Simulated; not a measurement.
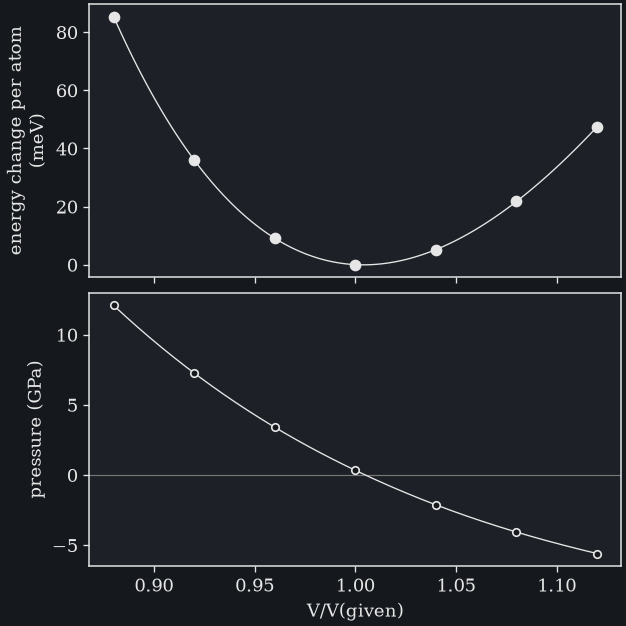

Computed with an electronic-structure code: plane-wave DFT, scalar-relativistic PAW made under PBE with cores redone for the functional, no dispersion; the given relaxed cell is scaled uniformly, energy at zero smearing counts from the unscaled cell, pressure at the given Fermi-Dirac smearing is positive in compression. Level: revPBE, no spin polarisation.

```json
{"setting": "wave cutoff", "value": "420 eV"}
{"setting": "smearing width", "value": "0.1 eV"}
{"setting": "k mesh", "value": "14×14×14"}
```

Cell as given: a = 2.997 Å, b = 2.997 Å, c = 2.997 Å, α = 109.47°, β = 109.47°, γ = 109.47°; 1 atom.

Figure. Energy change per atom and pressure against V/V(given) for Se, space group Im-3m (No. 229).

V(given) is 20.72 Å³/atom.

A third-order Birch–Murnaghan fit gives V0 = 20.81 Å³/atom, B0 = 67.2 GPa and B′ = 4.6. The energy change per atom is 85.26 meV at V/V(given) 0.88 and 47.40 meV at 1.12; the lowest computed point is at V/V(given) 1.00 (0.00 meV), and no other minimum shows. The pressure falls from 12.08 GPa at V/V(given) 0.88 to −5.60 GPa at 1.12, and changes sign near 1.01.

Input of one of the runs behind the figure:
```
crystal:
  lattice:
    - [-1.7069186742, 1.7069186742, 1.7069186742]
    - [1.7069186742, -1.7069186742, 1.7069186742]
    - [1.7069186742, 1.7069186742, -1.7069186742]
  atoms:
    - { symbol: Se, position: [0.0, 0.0, 0.0] }
hamiltonian:
  xc: revpbe
  pseudopotentials:
    kind: paw
    paw:
      Se: "pseudopotentials/Se.paw"
basis:
  ecutwfc: 420
  fft_grid_basis: typed
kpoints:
  mp_grid: { grid: [14, 14, 14], shift: [0, 0, 0] }
magnetization:
  spin_polarized: false
scf:
  occupations: { method: fermi_dirac, width: 0.1 }
  lower_state_search: "off"
output:
  stress: true
  write_density: true
  write_potential: true
  elf: true
  volumetric_format: npy
```

Command:
```bash
dft run input.yaml --threads 2 --pin off --max-ram 5120MiB --backend cpu --events-out ev --progress --plain --runs-dir out
```

Timing: 7 timed runs behind this (revPBE equation of state) needed 0.73 to 1 s of wall time each (median 0.98 s), on 2 threads of Intel Xeon Platinum 8488C (Sapphire Rapids). The hosts were shared with other jobs. The program was a development build.
